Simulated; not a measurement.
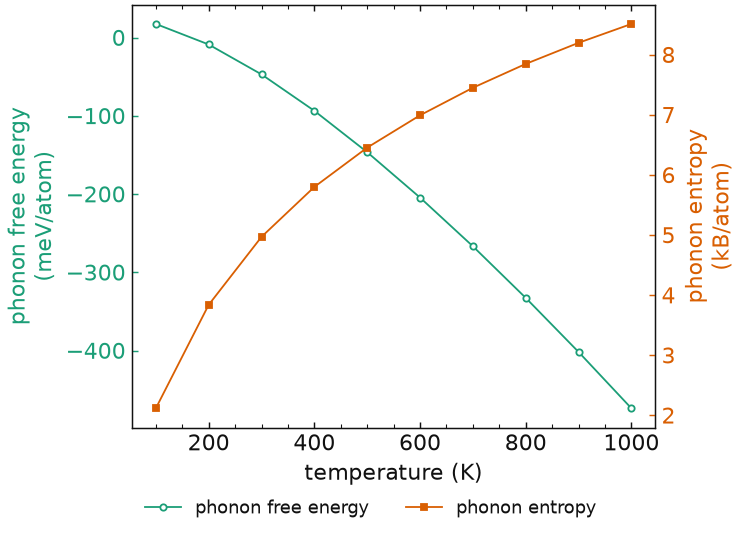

Plotted: phonon free energy and phonon entropy against temperature for La₃InN, space group Pm-3m (No. 221) (cell built by us, not taken from a database).

Structure:
```
CELL_PARAMETERS angstrom
5.06507 0.00000 0.00000
0.00000 5.06507 0.00000
0.00000 0.00000 5.06507
ATOMIC_POSITIONS crystal
La 0.00000 0.50000 0.50000
La 0.50000 0.00000 0.50000
La 0.50000 0.50000 0.00000
In 0.00000 0.00000 0.00000
N 0.50000 0.50000 0.50000
```

Computed with an electronic-structure code: plane-wave density functional theory, PAW datasets, Gaussian smearing 0.15 eV: harmonic lattice thermodynamics at fixed volume from displacements in the supercell given; kB is Boltzmann's constant. Level: PBEsol, no spin polarisation.

- PAW set: soft_2
- wave cutoff: 420 eV
- k mesh of unit cell: 8×8×8
- supercell: (2, 2, 2)

Question: Read off the course of the phonon free energy.

Answer: It falls from 18 meV/atom at temperature 100 K to −474 meV/atom at 1000 K.

Question: What does the phonon entropy do across the range?

Answer: It rises from 2.116 kB/atom at temperature 100 K to 8.512 kB/atom at 1000 K.

Limits of the calculation: a metal or a gap under 0.1 eV, low and unstable modes depend on mesh and smearing.

The computed values:

```tsv
temperature (K)	phonon free energy (meV/atom)	phonon entropy (kB/atom)
100	18	2.116
200	-9	3.838
300	-47	4.969
400	-94	5.800
500	-146	6.454
600	-204	6.992
700	-267	7.450
800	-333	7.847
900	-402	8.198
1000	-474	8.512
```

Time and hardware: the PBEsol phonon run behind this took 10 min of wall time on 4 threads of Arm Neoverse V1, with a peak memory of 6.8 GiB. Launch command: `dft run input.yaml --threads 4 --pin off --max-ram 8192MiB --backend cpu --events-out ev --progress --plain --runs-dir out`. The host was shared, and the program was a development build.
